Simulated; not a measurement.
**C: a changed input and its effect**

System: C (1 atom in the cell).
Method of run 1: DFT PBE, scalar-relativistic, plane waves, PAW, spin-polarised.

The structure was made by a generator, so it may or may not be a known phase. Text and figures count atoms from 1; the logs count them from 0 in places.

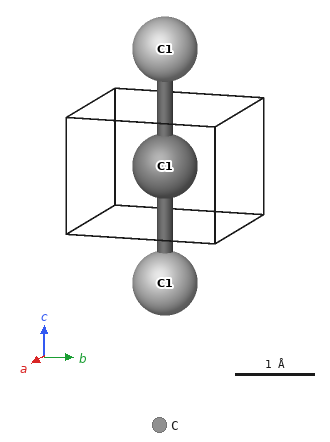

**Figure 1.** The structure (ball-and-stick view of the cell of the calculation, seen at an oblique angle; neighbours outside the cell are drawn fainter; atoms are numbered from 1 in the order of the input). An atom can appear more than once, as a periodic image.

Input file, run 1:
```yaml
crystal:
  lattice:
    - [1.9968944, 0.0, 0.0]
    - [0.0, 1.9968944, 0.0]
    - [0.0, 0.0, 1.5216893]
  atoms:
    - { symbol: C, position: [0.5, 0.5, 0.5], spin: 1.0 }
basis:
  ecutwfc: 420
kpoints:
  mp_grid: { grid: [8, 8, 10] }
hamiltonian:
  xc: pbe
scf:
  occupations: { method: gaussian, width: 0.1 }
  lower_state_search: "off"
output:
  forces: true
  stress: true
  eigenvalues: true
  populations: true
magnetization:
  spin_polarized: true
```

Launched with:
```bash
dft run input.yaml --threads 1 --pin off --max-ram 2560MiB --backend cpu --events-out ev --progress --plain --runs-dir out
```

Hardware: 1 thread of Intel Xeon @ 2.50GHz (Skylake/Cascade Lake), 189 GiB of memory available, shared host.

Output, shortened to warnings, some set-up lines, iterations and results (run 1):
```
WARN: the starting moments were not kept: the SCF closed with an absolute magnetisation of 2.4e-7 μB, where they sum to 1 μB in size (1 site). That is at most 0.1 of that sum. Measured as dr2_m measures the in/out step, that magnetisation stands 5.0e-14 eV from none, at or under the dr2_threshold of 1.0e-7 eV: it is no larger than a step whose dr2_m would equal this threshold. The system may hold …
Basis set: ecut = 420 eV, 121 PW (Γ), exchange–correlation on 30×30×24 points (8 copies of the dense FFT grid, shifted against one another)
Symmetry: 16 space group operations
k-points: 90 of 640
Initial density: superposition of atomic densities (chi_scale 0.1, normalization cell)
[...]
SCF iter   1: F=—  HF=-247.851160 eV  |F-HF|=—  |Δ(HF+E_count)|=         —  Δρ=9.31e-2 (↑7.23e-2 ↓9.31e-2)  dr2=2.20e-1  dr2_m=3.00e-1  M=0.213 μB ∫|m|=0.213 μB  β_m=0.30  …
SCF iter   2: F=—  HF=-247.949511 eV  |F-HF|=—  |Δ(HF+E_count)|=   9.84e-2  Δρ=6.80e-2 (↑5.54e-2 ↓6.80e-2)  dr2=8.79e-2  dr2_m=1.77e-1  M=0.163 μB ∫|m|=0.163 μB  β_m=0.30  …
SCF iter   3: F=—  HF=-248.013697 eV  |F-HF|=—  |Δ(HF+E_count)|=   6.42e-2  Δρ=4.46e-2 (↑4.46e-2 ↓4.31e-2)  dr2=9.00e-4  dr2_m=1.06e-1  M=0.119 μB ∫|m|=0.119 μB  β_m=0.30  …
SCF iter   4: F=—  HF=-248.059513 eV  |F-HF|=—  |Δ(HF+E_count)|=   4.58e-2  Δρ=3.16e-2 (↑3.16e-2 ↓3.13e-2)  dr2=2.30e-4  dr2_m=5.49e-2  M=0.111 μB ∫|m|=0.111 μB  β_m=0.30  …
SCF iter   5: F=—  HF=-248.083691 eV  |F-HF|=—  |Δ(HF+E_count)|=   2.42e-2  Δρ=2.41e-2 (↑2.41e-2 ↓2.41e-2)  dr2=1.10e-6  dr2_m=3.24e-2  M=0.090 μB ∫|m|=0.090 μB  β_m=0.30  …
[... 5 lines ...]
SCF iter  11: F=-248.117665 eV  HF=-248.117665 eV  |F-HF|=7.60e-8  |Δ(HF+E_count)|=   8.05e-6  Δρ=4.15e-5 (↑3.83e-5 ↓4.15e-5)  dr2=6.37e-8  dr2_m=6.77e-8  M=0.000 μB …
SCF iter  12: F=-248.117665 eV  HF=-248.117665 eV  |F-HF|=6.28e-9  |Δ(HF+E_count)|=   9.89e-8  Δρ=1.27e-5 (↑1.14e-5 ↓1.27e-5)  dr2=3.38e-10  dr2_m=7.99e-9  M=-0.000 μB …
SCF iter  13: F=-248.117665 eV  HF=-248.117665 eV  |F-HF|=9.64e-11  |Δ(HF+E_count)|=   1.01e-8  Δρ=1.65e-6 (↑1.65e-6 ↓1.30e-6)  dr2=1.87e-11  dr2_m=1.15e-10  M=-0.000 μB …
SCF iter  14: F=-248.117665 eV  HF=-248.117665 eV  |F-HF|=3.41e-13  |Δ(HF+E_count)|=  1.50e-10  Δρ=6.01e-8 (↑6.01e-8 ↓5.41e-8)  dr2=2.44e-14  dr2_m=1.68e-13  M=0.000 μB …
SCF 1 converged in 14 iterations: F = -248.117665 eV  dr2 = 2.44e-14
SCF converged after 14 iterations
Magnetization: 0.0000 μB (2.0000 up, 2.0000 down)
Absolute magnetization: 0.0000 μB (∫|ρ↑−ρ↓|, with the PAW one-centre terms)
Spin contamination: 0.0000 ħ² per cell (⟨S²⟩ above its minimum at these occupations)
Per-site moments (μB) at R_I (Å): [(1.3171864582073644e-7, 0.6276968362500001)]
Free energy (F): -248.117665 eV
Harris-Foulkes:  -248.117665 eV  (|F-HF|=3.41e-13)
Internal energy: -248.115203 eV  (E = F + TS)
E sigma→0 (E₀):  -248.116434 eV
Entropy (-TS):   -0.002462 eV (-2.462 meV/atom)
Fermi energy:    12.720233 eV
--- Per-component energies (eV) ---
  E_band       = 17.043771
  E_kinetic    = 86.796030
  E_local      = -50.463645  (includes V_loc(G=0)·N_el)
  E_nonlocal   = 27.061014
  E_hartree    = 9.099844
  E_xc         = -47.483241
  E_vxc        = -58.885492  (∫ρ·V_xc dr)
  E_paw        = -98.437411  (= ΣΔE_a)
  E_vpaw       = -5.663832  (= ΣTr[D̂ρ^β])
  E_aug_tail   = 0.000006  (compensation charges beyond the density's cutoff)
  E_ewald      = -174.687799
  E_smearing   = -0.002462  (= −TS)
  E_closure    = 0.000000  (closes the sum)
  Σ components = -248.117665   (vs F -248.117665, Δ=0.00e0)
--- Forces (eV/Å), atoms counted from 1 ---
  atom   1  C      0.00000000     0.00000000     0.00000000
  max |Σ_I F_I| component: 0.00e0 eV/Å
--- Stress (GPa, compression-positive) ---
       -6.057264       0.000000       0.000000
        0.000000      -6.057264       0.000000
        0.000000       0.000000      12.290402
  P = ⅓ Tr σ = 0.0586 GPa (0.586 kbar)
--- Löwdin populations: 1 site ---
  site symbol       q [e]    m [muB]
     0      C      3.9796     0.0000
  spilling = 0.005105 (of n_electrons = 4.000000)
```

The input of run 2 differs as follows (lines with − go, lines with + come):
```diff
-    - [1.9968944, 0.0, 0.0]
-    - [0.0, 1.9968944, 0.0]
-    - [0.0, 0.0, 1.5216893]
+    - [1.8818884948, 0.0, 0.0]
+    - [0.0, 1.8818884948, 0.0]
+    - [0.0, 0.0, 1.5999422656]
```

How does run 2 compare with run 1?

With the same functional and potentials, run 2 lies 74.3 meV per atom lower. The volume per atom goes from 6.07 to 5.67 Å³. The SCF takes 13 iterations against 14. The plane waves at Γ go from 121 to 105.

Output, shortened to warnings, some set-up lines, iterations and results (run 2):
```
WARN: the starting moments were not kept: the SCF closed with an absolute magnetisation of 2.1e-7 μB, where they sum to 1 μB in size (1 site). That is at most 0.1 of that sum. Measured as dr2_m measures the in/out step, that magnetisation stands 2.8e-14 eV from none, at or under the dr2_threshold of 1.0e-7 eV: it is no larger than a step whose dr2_m would equal this threshold. The system may hold …
Basis set: ecut = 420 eV, 105 PW (Γ), exchange–correlation on 30×30×24 points (8 copies of the dense FFT grid, shifted against one another)
Symmetry: 16 space group operations
k-points: 90 of 640
Initial density: superposition of atomic densities (chi_scale 0.1, normalization cell)
[...]
SCF iter   1: F=—  HF=-247.848802 eV  |F-HF|=—  |Δ(HF+E_count)|=         —  Δρ=9.36e-2 (↑7.82e-2 ↓9.36e-2)  dr2=1.41e-1  dr2_m=3.30e-1  M=0.181 μB ∫|m|=0.181 μB  β_m=0.30  …
SCF iter   2: F=—  HF=-247.984269 eV  |F-HF|=—  |Δ(HF+E_count)|=   1.35e-1  Δρ=6.86e-2 (↑5.89e-2 ↓6.86e-2)  dr2=5.91e-2  dr2_m=1.87e-1  M=0.141 μB ∫|m|=0.141 μB  β_m=0.30  …
SCF iter   3: F=—  HF=-248.068803 eV  |F-HF|=—  |Δ(HF+E_count)|=   8.45e-2  Δρ=4.75e-2 (↑4.75e-2 ↓4.65e-2)  dr2=8.28e-4  dr2_m=1.14e-1  M=0.093 μB ∫|m|=0.093 μB  β_m=0.30  …
SCF iter   4: F=—  HF=-248.120834 eV  |F-HF|=—  |Δ(HF+E_count)|=   5.20e-2  Δρ=3.96e-2 (↑3.96e-2 ↓3.92e-2)  dr2=3.42e-4  dr2_m=8.04e-2  M=0.034 μB ∫|m|=0.035 μB  β_m=0.30  …
SCF iter   5: F=—  HF=-248.155005 eV  |F-HF|=—  |Δ(HF+E_count)|=   3.42e-2  Δρ=2.97e-2 (↑2.94e-2 ↓2.97e-2)  dr2=1.95e-5  dr2_m=4.54e-2  M=0.016 μB ∫|m|=0.017 μB  β_m=0.30  …
SCF iter   6: F=—  HF=-248.173200 eV  |F-HF|=—  |Δ(HF+E_count)|=   1.82e-2  Δρ=2.09e-2 (↑2.09e-2 ↓2.08e-2)  dr2=9.74e-6  dr2_m=2.26e-2  M=0.015 μB ∫|m|=0.016 μB  β_m=0.30  …
SCF iter   7: F=—  HF=-248.182283 eV  |F-HF|=—  |Δ(HF+E_count)|=   9.08e-3  Δρ=1.50e-2 (↑1.50e-2 ↓1.50e-2)  dr2=6.43e-7  dr2_m=1.17e-2  M=0.012 μB ∫|m|=0.013 μB  β_m=0.30  …
SCF iter   8: F=—  HF=-248.186958 eV  |F-HF|=—  |Δ(HF+E_count)|=   4.67e-3  Δρ=1.08e-2 (↑1.08e-2 ↓1.08e-2)  dr2=1.52e-6  dr2_m=6.01e-3  M=0.009 μB ∫|m|=0.011 μB  β_m=0.65  …
SCF iter   9: F=—  HF=-248.191940 eV  |F-HF|=—  |Δ(HF+E_count)|=   4.98e-3  Δρ=6.85e-4 (↑6.85e-4 ↓5.28e-4)  dr2=1.27e-6  dr2_m=1.88e-5  M=0.001 μB ∫|m|=0.002 μB  β_m=0.82  …
SCF iter  10: F=—  HF=-248.191959 eV  |F-HF|=—  |Δ(HF+E_count)|=   1.82e-5  Δρ=2.16e-4 (↑2.16e-4 ↓1.97e-4)  dr2=8.56e-9  dr2_m=2.21e-6  M=0.000 μB ∫|m|=0.001 μB  β_m=0.91  …
SCF iter  11: F=-248.191962 eV  HF=-248.191962 eV  |F-HF|=1.99e-9  |Δ(HF+E_count)|=   3.59e-6  Δρ=9.54e-6 (↑9.54e-6 ↓6.56e-6)  dr2=3.08e-9  dr2_m=2.43e-9  M=0.000 μB …
SCF iter  12: F=-248.191962 eV  HF=-248.191962 eV  |F-HF|=3.94e-11  |Δ(HF+E_count)|=   3.49e-9  Δρ=8.24e-7 (↑7.03e-7 ↓8.24e-7)  dr2=1.83e-11  dr2_m=2.03e-11  M=-0.000 μB …
SCF iter  13: F=-248.191962 eV  HF=-248.191962 eV  |F-HF|=2.33e-12  |Δ(HF+E_count)|=  4.65e-11  Δρ=1.25e-7 (↑1.25e-7 ↓1.18e-7)  dr2=1.00e-13  dr2_m=7.00e-13  M=0.000 μB …
SCF 1 converged in 13 iterations: F = -248.191962 eV  dr2 = 1.00e-13
SCF converged after 13 iterations
Magnetization: 0.0000 μB (2.0000 up, 2.0000 down)
Absolute magnetization: 0.0000 μB (∫|ρ↑−ρ↓|, with the PAW one-centre terms)
Spin contamination: 0.0000 ħ² per cell (⟨S²⟩ above its minimum at these occupations)
Per-site moments (μB) at R_I (Å): [(5.114936142737018e-9, 0.65997618456)]
Free energy (F): -248.191962 eV
Harris-Foulkes:  -248.191962 eV  (|F-HF|=2.33e-12)
Internal energy: -248.191332 eV  (E = F + TS)
E sigma→0 (E₀):  -248.191647 eV
Entropy (-TS):   -0.000630 eV (-0.630 meV/atom)
Fermi energy:    14.233360 eV
--- Per-component energies (eV) ---
  E_band       = 21.648691
  E_kinetic    = 87.482135
  E_local      = -41.485033  (includes V_loc(G=0)·N_el)
  E_nonlocal   = 26.833538
  E_hartree    = 6.878836
  E_xc         = -47.757498
  E_vxc        = -59.269844  (∫ρ·V_xc dr)
  E_paw        = -98.438422  (= ΣΔE_a)
  E_vpaw       = -5.669781  (= ΣTr[D̂ρ^β])
  E_aug_tail   = 0.000006  (compensation charges beyond the density's cutoff)
  E_ewald      = -181.704894
  E_smearing   = -0.000630  (= −TS)
  E_closure    = -0.000000  (closes the sum)
  Σ components = -248.191962   (vs F -248.191962, Δ=0.00e0)
--- Forces (eV/Å), atoms counted from 1 ---
  atom   1  C      0.00000000     0.00000000     0.00000000
  max |Σ_I F_I| component: 5.92e-31 eV/Å
--- Stress (GPa, compression-positive) ---
        0.008637       0.000000       0.000000
        0.000000       0.008637       0.000000
        0.000000       0.000000       0.092428
  P = ⅓ Tr σ = 0.0366 GPa (0.366 kbar)
--- Löwdin populations: 1 site ---
  site symbol       q [e]    m [muB]
     0      C      3.9838     0.0000
  spilling = 0.004060 (of n_electrons = 4.000000)
```

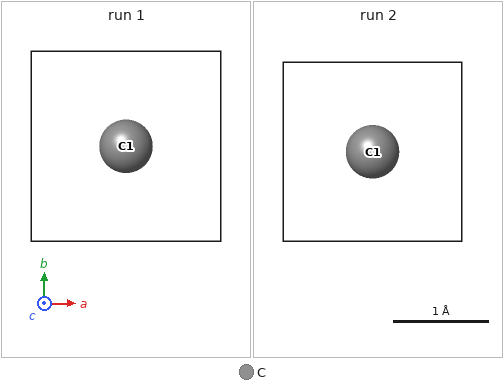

**Figure 2.** The two input geometries at one scale (ball-and-stick view of the cell of the calculation, along the c axis). The atoms keep their places relative to the cell (all moves are under 0.005 Å). Cell: a = b 1.997 → 1.882 Å (−5.8 %), c 1.522 → 1.600 Å (+5.1 %). Volume −6.6 %. Among the contacts that change: C1–C1 1.522 → 1.600 Å.

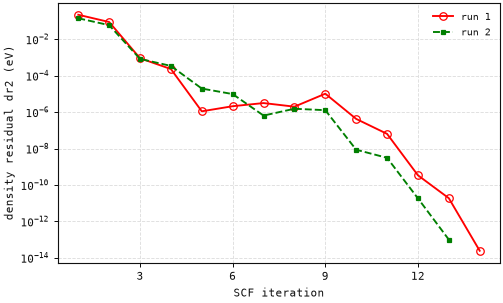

**Figure 3.** Convergence of the two runs: density residual dr2 against the SCF iteration. Run 1 takes 14 iterations in all, and run 2 takes 13.

The two runs side by side:

| quantity | run 1 | run 2 |
| --- | --- | --- |
| outcome | converged | converged |
| free energy per atom (eV) | −248.1177 | −248.1920 |
| energy per atom, smearing taken to zero (eV) | −248.1164 | −248.1916 |
| gap on the mesh (eV) | 0.00 | 0.00 |
| net moment of the cell (μB) | 0.00 | 0.00 |
| absolute moment of the cell (μB) | 0.00 | 0.00 |
| pressure (GPa) | 0.06 | 0.04 |
| volume per atom (Å³) | 6.07 | 5.67 |
| largest force (eV/Å) | 0.000 | 0.000 |
| SCF iterations | 14 | 13 |
| irreducible k-points | 90 | 90 |
| plane waves at Γ | 121 | 105 |
| wall time (shared host) | 4.1 s | 3.6 s |

For both runs: Warnings: starting moments were lost or changed.
